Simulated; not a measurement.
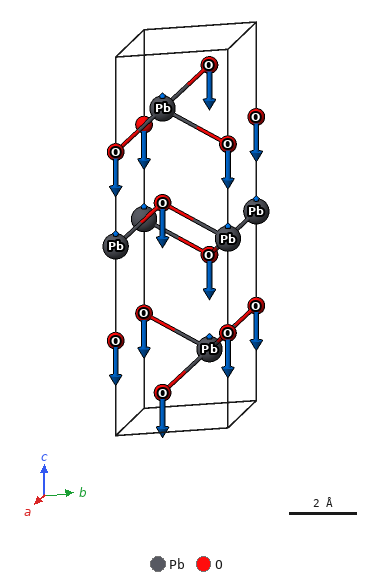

The lowest optical mode of solid PbO2 (a generated structure), space group R-3m (No. 166), at the zone centre. The blue arrows are the displacements of the atoms (eigenvector over the root of the mass), of arbitrary overall length and sign. Style: ball-and-stick. Shown: the conventional cell (3 times the calculation's cell), slightly off an axis. Lengths and directions refer to the drawn axes.

Computed with DFT PBE+D3(BJ), scalar-relativistic, plane waves, PAW. (plane-wave cutoff 420 eV; k-point mesh 18 × 18 × 18; occupations fermi dirac; smearing width 0.15 eV; no spin polarisation)

The frequencies depend somewhat on the k-mesh and the smearing.

**Is this crystal at a minimum with respect to the drawn distortion?**

Yes: this softest mode has a real frequency, and so have all others here. That speaks for this wave vector alone: the rest of the zone isn't judged here. This is the A₂u mode at 271 cm⁻¹, the lowest optical level, infrared-active by symmetry. The O sublattice moves against the Pb sublattice, along c; the kinetic energy is shared as O 87 %, Pb 13 %. In this calculation the crystal has no gap, so free carriers would screen its infrared response.

Timing: the PBE+D3(BJ) phonon run behind this needed 18 min on one thread of Arm Neoverse V2, with a peak memory of 2.4 GiB. The command was `dft run input.yaml --threads 1 --pin off --max-ram 3072MiB --backend cpu --events-out ev --progress --plain --runs-dir out`. The host was shared, so the time is rough. The program was a development build.
